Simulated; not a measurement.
# Geometry relaxation of Al$_{2}$InAs$_{3}$ (part 2 of 2)

Continued. System: Al$_{2}$InAs$_{3}$ (P3m1, 6 atoms in the cell). Method: DFT PBE, scalar-relativistic, plane waves, PAW, no spin polarisation; cutoff 420 eV, 6×6×4 k-mesh, Gaussian smearing of 0.02 eV. The structure was made by a generator, so it may or may not be a known phase.

Geometry of the input (Å; fractional positions):
```
4.1525  0.0000  0.0000
-2.0763  3.5962  0.0000
0.0000  0.0000  10.1814
Al 0.3333  0.6667  0.6606
Al 0.6667  0.3333  0.3400
In 0.0000  0.0000  0.9982
As 0.0000  0.0000  0.7365
As 0.3333  0.6667  0.4165
As 0.6667  0.3333  0.0982
```

**Output, continued**
```
--- Forces (eV/Å), atoms counted from 1 ---
  atom   1  Al     0.00000000    -0.00000000    -0.00104156
  atom   2  Al     0.00000000    -0.00000000     0.00147609
  atom   3  In     0.00000000    -0.00000000    -0.00093553
  atom   4  As     0.00000000     0.00000000    -0.00115059
  atom   5  As     0.00000000     0.00000000    -0.00118067
  atom   6  As     0.00000000     0.00000000     0.00283486
  max |Σ_I F_I| component: 2.60e-6 eV/Å
--- Stress (GPa, compression-positive) ---
       -0.007287       0.000000      -0.000000
       -0.000000      -0.007287       0.000000
       -0.000000       0.000000      -0.005772
  P = ⅓ Tr σ = -0.0068 GPa (-0.068 kbar)
--- Band table (eV; the first three rows and the last of 24) ---
  k-point 0: bands = ["-28.2497", "-28.2389", "-28.2389", "-28.2221", "-28.2221", "-28.1468", "-28.1468", "-28.1427", "-28.1363", "-28.1363", "-28.0378", "-28.0378", "-28.0342", "-28.0277", "-28.0277", "-7.6117", "-7.5575", "-7.5575", "-7.4455", "-7.4455", "-5.1829", "-4.2896", "-4.2825", "1.8067", "2.1362", "5.4740", "5.4740", "5.7898", "5.7898", "6.3580", "6.6794", "6.6794", "7.3291", "8.0327", "8.4430", "10.4514", "10.4514", "10.5418", "10.8565"]
  k-point 1: bands = ["-28.2497", "-28.2389", "-28.2389", "-28.2221", "-28.2221", "-28.1468", "-28.1468", "-28.1427", "-28.1363", "-28.1363", "-28.0378", "-28.0378", "-28.0342", "-28.0277", "-28.0277", "-7.6118", "-7.5575", "-7.5575", "-7.4455", "-7.4455", "-5.1184", "-4.6307", "-3.9799", "1.2322", "3.0059", "5.4484", "5.4484", "5.4802", "5.8439", "5.8439", "6.6376", "6.6376", "7.9347", "8.0493", "8.5310", "10.5437", "10.5564", "10.5564", "10.8337"]
  k-point 2: bands = ["-28.2497", "-28.2389", "-28.2389", "-28.2221", "-28.2221", "-28.1468", "-28.1468", "-28.1427", "-28.1363", "-28.1363", "-28.0378", "-28.0378", "-28.0342", "-28.0277", "-28.0277", "-7.6118", "-7.5575", "-7.5575", "-7.4455", "-7.4455", "-4.9629", "-4.8883", "-3.8510", "0.9676", "4.0270", "4.3982", "5.4276", "5.4276", "5.8970", "5.8970", "6.5922", "6.5922", "7.9633", "8.3526", "8.6584", "10.6517", "10.7093", "10.7093", "10.7806"]
  k-point 23: bands = ["-28.2491", "-28.2392", "-28.2391", "-28.2217", "-28.2216", "-28.1465", "-28.1463", "-28.1422", "-28.1364", "-28.1364", "-28.0376", "-28.0375", "-28.0338", "-28.0277", "-28.0276", "-7.6998", "-7.5323", "-7.5263", "-7.4514", "-7.4486", "-3.6486", "-3.5594", "-3.1830", "1.2229", "1.3444", "1.3541", "3.3158", "3.3449", "3.7186", "4.4425", "4.4978", "4.5520", "9.8001", "10.1350", "10.4240", "10.6693", "10.7566", "10.8229", "12.2666"]
--- Relaxed structure (3 steps of the walk, 3 accepted, 1 SCFs on fresh bases) ---
  F+E_penalty+E_count = -21243.52533797 eV   max|allowed force component| = 2.834e-3 eV/Å   (the final SCF, on the basis selected at the relaxed cell)
  cell:  # Å, volume = 152.3817 Å³
    - [4.155414271680077, -1.1188140658323294e-32, 9.393195952545237e-19]
    - [-2.0777071358400385, 3.5986943225233574, -4.696597976272798e-19]
    - [2.303089127914364e-18, -4.310721104651859e-32, 10.189981315074334]
  atoms:
    - { symbol: Al, position: [0.33333333333333337, 0.6666666666666667, 0.660544624442505] }
    - { symbol: Al, position: [0.6666666666666665, 0.33333333333333337, 0.340086452818889] }
    - { symbol: In, position: [2.021397920623725e-20, 5.313818032858384e-33, 0.9982880079248777] }
    - { symbol: As, position: [-4.303127120038953e-20, -4.540249898175753e-33, 0.736360087593918] }
    - { symbol: As, position: [0.33333333333333337, 0.6666666666666667, 0.41654377071164317] }
    - { symbol: As, position: [0.6666666666666665, 0.33333333333333337, 0.0981770564081675] }
```

**Trajectory as extended XYZ (Å, eV, eV/Å), 4 frames, from step=1 to step=4**
```
6
Lattice="4.1525 0.0000 0.0000 -2.0763 3.5962 0.0000 0.0000 0.0000 10.1814" Properties=species:S:1:pos:R:3:forces:R:3 step=1 energy=-21243.52520 pressure_GPa=0.13
Al    0.0000    2.3975    6.7258    0.0000   0.0000  -0.0009
Al    2.0763    1.1987    3.4615    0.0000   0.0000   0.0148
In    0.0000    0.0000   10.1634    0.0000   0.0000   0.0069
As    0.0000    0.0000    7.4984    0.0000   0.0000  -0.0144
As    0.0000    2.3975    4.2409    0.0000   0.0000  -0.0028
As    2.0763    1.1987    0.9996    0.0000   0.0000  -0.0036
6
Lattice="4.1558 0.0000 0.0000 -2.0779 3.5990 0.0000 0.0000 0.0000 10.1917" Properties=species:S:1:pos:R:3:forces:R:3 step=2 energy=-21243.52522 pressure_GPa=-0.03
Al    0.0000    2.3994    6.7305    0.0000   0.0000   0.0042
Al    2.0779    1.1997    3.4675    0.0000   0.0000  -0.0012
In    0.0000    0.0000   10.1748    0.0000   0.0000  -0.0071
As    0.0000    0.0000    7.5023    0.0000   0.0000   0.0203
As    0.0000    2.3994    4.2449    0.0000   0.0000   0.0006
As    2.0779    1.1997    1.0032    0.0000   0.0000  -0.0168
6
Lattice="4.1554 0.0000 0.0000 -2.0777 3.5987 0.0000 0.0000 0.0000 10.1900" Properties=species:S:1:pos:R:3:forces:R:3 step=3 energy=-21243.52528 pressure_GPa=-0.01
Al    0.0000    2.3991    6.7309    0.0000   0.0000  -0.0010
Al    2.0777    1.1996    3.4655    0.0000   0.0000   0.0015
In    0.0000    0.0000   10.1725    0.0000   0.0000  -0.0009
As    0.0000    0.0000    7.5035    0.0000   0.0000  -0.0012
As    0.0000    2.3991    4.2446    0.0000   0.0000  -0.0012
As    2.0777    1.1996    1.0004    0.0000   0.0000   0.0029
6
Lattice="4.1554 0.0000 0.0000 -2.0777 3.5987 0.0000 0.0000 0.0000 10.1900" Properties=species:S:1:pos:R:3:forces:R:3 step=4 energy=-21243.52534 pressure_GPa=-0.01
Al    0.0000    2.3991    6.7309    0.0000   0.0000  -0.0010
Al    2.0777    1.1996    3.4655    0.0000   0.0000   0.0015
In    0.0000    0.0000   10.1725    0.0000   0.0000  -0.0009
As    0.0000    0.0000    7.5035    0.0000   0.0000  -0.0012
As    0.0000    2.3991    4.2446    0.0000   0.0000  -0.0012
As    2.0777    1.1996    1.0004    0.0000   0.0000   0.0028
```

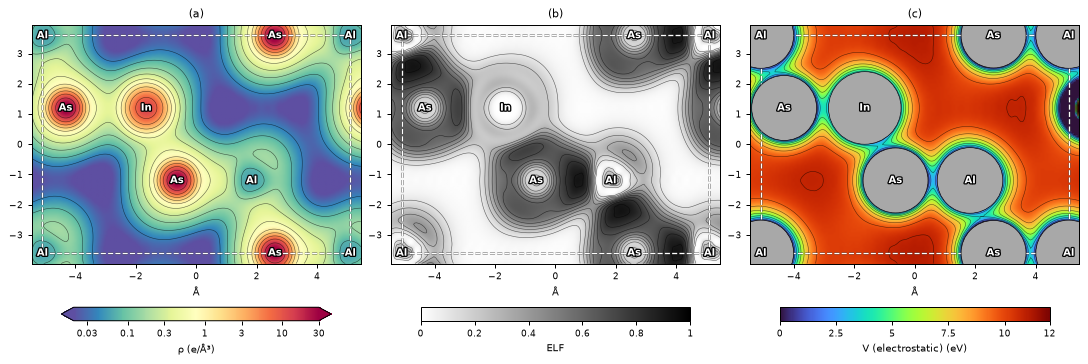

Figure 1. (a) valence charge density (pseudo); (b) ELF; (c) electrostatic potential (local pseudopotential plus Hartree) felt by an electron on the (110) plane of the conventional cell. Grey discs, where drawn, cover atomic cores. Atoms in the plane: Al, In and As. Al–As (2.47 Å): ρ is about 0.47 e/Å³ halfway; the ELF peaks at about 0.90 between the atoms, which marks localised, shared-pair bonding. In–As (2.67 Å): the density is about 0.39 e/Å³ at the midpoint; the ELF is about 0.55 at the midpoint. Away from the nuclei the density in this plane falls to 0.01 e/Å³ at its lowest. Outside the cores the potential energy rises away from the atoms and is highest about 2.5 Å from the nearest atoms; outside the discs it spans about 11 eV, and its zero is arbitrary. In a PAW calculation such maps are meaningful between the atoms, not at the nuclei.

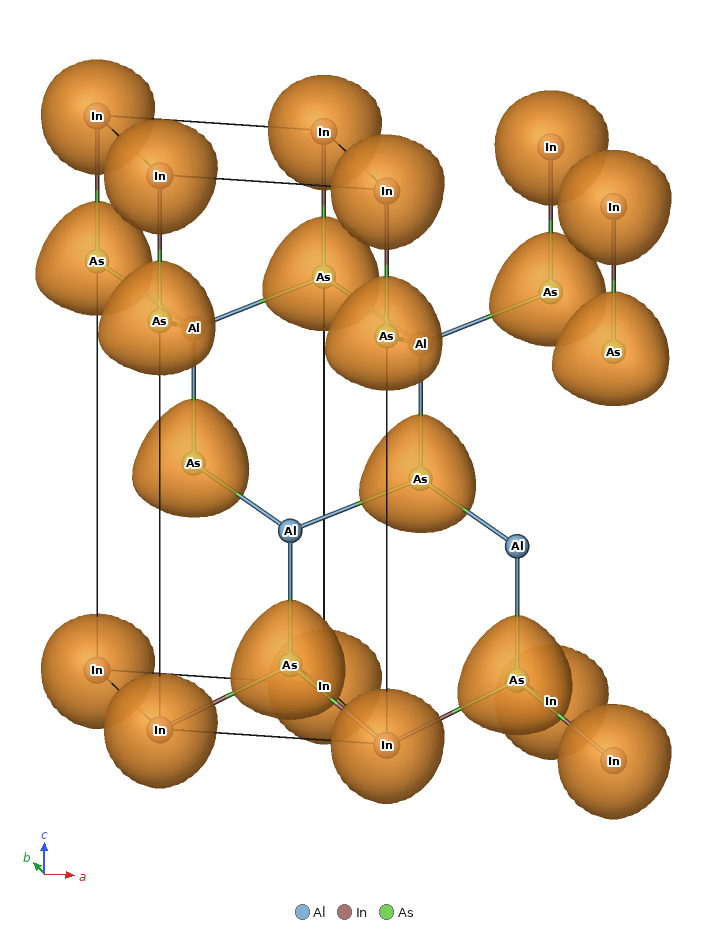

Figure 2. Isosurface of the valence electron density at 0.5 e/Å³ (orange), seen slightly off an axis. Sticks mark near contacts. The outline is the cell set on symmetry axes. At this value the density breaks into separate islands; it holds about 70 % of the electrons treated as valence (semicore included). It is pinched off along the Al–As (2.47 Å), In–As (2.61 Å), Al–As (2.52 Å) and In–As (2.67 Å) contacts. On the grid the lowest density along these lines, outside the cores, is 0.34 e/Å³ (Al–As, 2.47 Å), 0.42 e/Å³ (In–As, 2.61 Å), 0.33 e/Å³ (Al–As, 2.52 Å) and 0.38 e/Å³ (In–As, 2.67 Å).

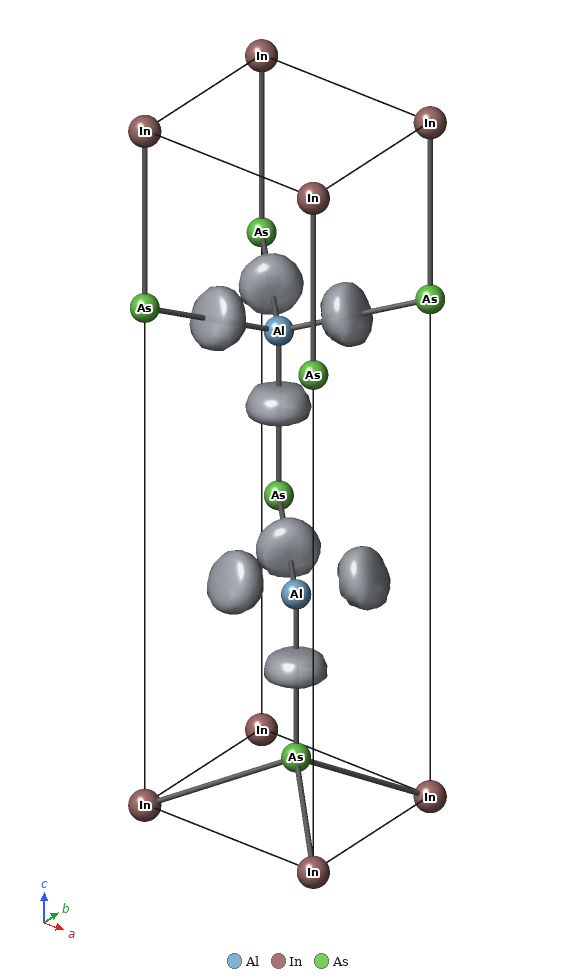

Figure 3. Isosurface of the electron localisation function at 0.85 (grey), seen slightly off an axis. Core shells and regions of very low density are left out. Sticks mark near contacts. The outline is the cell set on symmetry axes. Values along some short contacts: Al–As (2.47 Å): the ELF peaks at about 0.90 between the atoms, which marks localised, shared-pair bonding. In–As (2.61 Å): the ELF peaks at about 0.75 between the atoms, which marks a covalent bond.

Run time: the PBE cell relaxation behind this (6 atoms in its input) took 20 s of wall time on one thread of AMD EPYC 9R45 (Zen 5), with a peak memory of 0.49 GiB. The command was `dft run input.yaml --threads 1 --pin off --max-ram 2560MiB --backend cpu --events-out ev --progress --plain --runs-dir out`. The host was shared with other jobs. The program was a development build.
